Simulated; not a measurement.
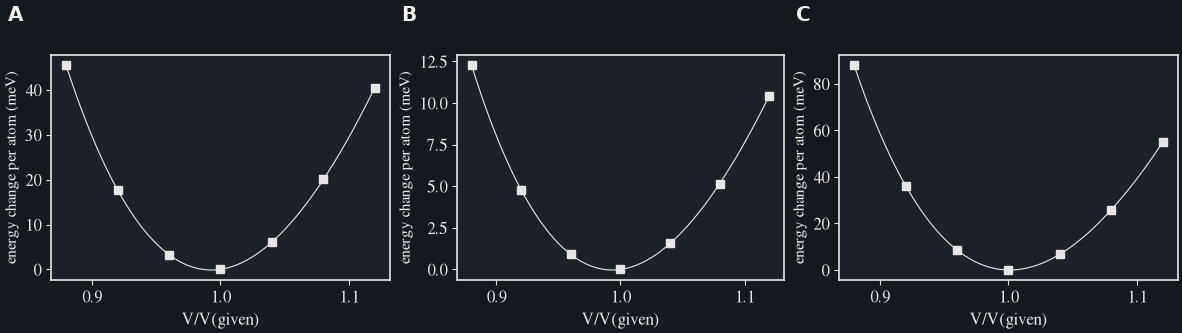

Each panel shows the energy change per atom against V/V(given) for one of these solids: Bi, P6/mmm (No. 191), 32.9 Å³/atom; K, Fm-3m (No. 225), 81.1 Å³/atom; Lu, Pm-3m (No. 221), 34.9 Å³/atom.

Method: plane-wave DFT, scalar-relativistic PAW made under PBE with cores redone for the functional, no dispersion; the given relaxed cell is scaled uniformly, energy at zero smearing counts from the unscaled cell, pressure at the given Fermi-Dirac smearing is positive in compression. Level: RPBE, no spin polarisation.

### Which panel belongs to which solid?

A is Lu (energy change per atom from 0.00 meV to 45.46 meV, V0 34.68 Å³/atom, B0 27.4 GPa); B is K (energy change per atom from 0.00 meV to 12.26 meV, V0 80.57 Å³/atom, B0 3.1 GPa); C is Bi (energy change per atom from 0.00 meV to 87.92 meV, V0 32.96 Å³/atom, B0 46.3 GPa).

Timing: 21 timed runs behind this (RPBE equation of state) took 0.44 to 7.4 s of wall time each (median 1 s), on 2 threads of various AMD EPYC and Arm Neoverse processors. The hosts were shared, and the program was a development build.
